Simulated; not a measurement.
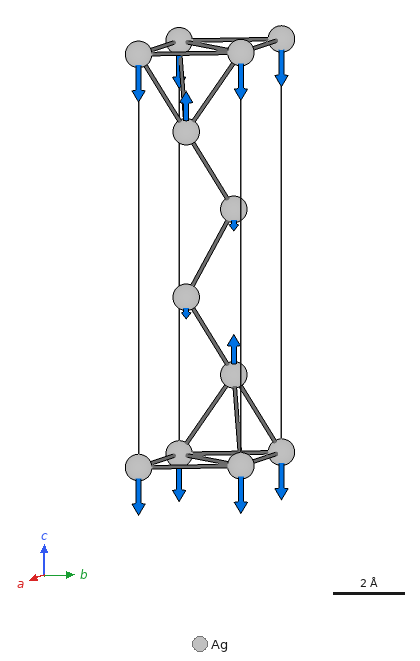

One vibrational mode of a crystal of Ag (a generated structure) at the zone centre. The blue arrows give the relative displacements of the atoms. Style: ball-and-stick. Shown: the cell of the calculation, slightly off an axis.

Level of theory: DFT PBE, scalar-relativistic, plane waves, PAW. Set-up: plane-wave cutoff 420 eV; k-point mesh 12 × 12 × 4; occupations fermi dirac; smearing width 0.15 eV; no spin polarisation.

The frequencies depend somewhat on the k-mesh and the smearing.

**Give the symmetry, activity and frequency of this mode.**

This is the A₂u mode at 154 cm⁻¹, the highest optical level, infrared-active by symmetry. All motion is along c; atoms of one kind move against one another, with no net shift of their sublattice. In this calculation the crystal has no gap, so free carriers would screen its infrared response.

The PBE phonon run behind this took 15 min of wall time on one thread of Intel Xeon at 2.7 GHz, with a peak memory of 1.8 GiB. The host was shared with other jobs. The program was a development build.
